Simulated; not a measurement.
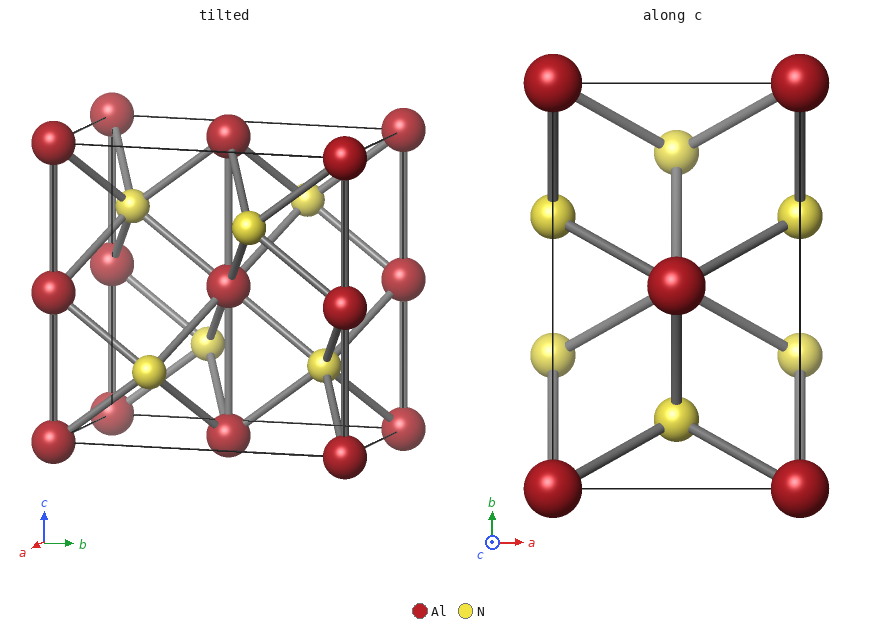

View slightly off an axis and along the c axis, drawn as a ball-and-stick model. Lines trace the edges of the conventional unit cell.

AlN, space group Cmcm (No. 63), a = 2.988 Å, b = 4.907 Å, c = 4.841 Å, α = 90.00°, β = 90.00°, γ = 90.00°. The initial geometry was a structure type filled with these elements by a generator (whether the compound takes this form wasn't checked). The cell was then strained or its atoms displaced on purpose. It was run through an electronic-structure code as a DFT input.

This one geometry was computed with an electronic-structure code (DFT, plane waves, PAW) at three levels of theory: r2SCAN, PBE and HSE06. It was relaxed with r2SCAN and then strained.

**Which level gives the highest pressure at this volume, and what does that say about its equilibrium volume?**

Highest: PBE (-4.9 GPa), which points to the largest equilibrium volume. Lowest, with the smallest volume: HSE06 (-12.7 GPa). Levels within 0.5 GPa of each other can't be told apart.

**How does the band gap change with the level of theory?**

PBE: a gap of 4.47 eV, direct; r2SCAN: a gap of 5.16 eV, direct; HSE06: a gap of 5.92 eV, indirect, though the smallest direct gap is only 7 meV larger.

**Collect the results in a table.**

| level | cutoff (eV) | k-mesh of the run's cell | gap (eV) | pressure (GPa) |
| --- | --- | --- | --- | --- |
| r2SCAN | 500 | 12×12×6 | 5.16 | -11.0 |
| PBE | 420 | 12×12×6 | 4.47 | -4.9 |
| HSE06 | 420 | 9×9×4 | 5.92 | -12.7 |

Gaps are taken on the k-mesh, the band path or extra points of each run.

Wall times with 4 atoms in the input: PBE single point, 3.1 s; r2SCAN single point, 6.6 s; HSE06 single point, 63 s. They ran on 4 threads (processor not recorded). Launch command: `dft run input.yaml --threads 4 --pin off --max-ram 3686MiB --backend cpu --events-out ev --progress --plain --runs-dir out`. Each time covers all that its run computed. The program was a development build.
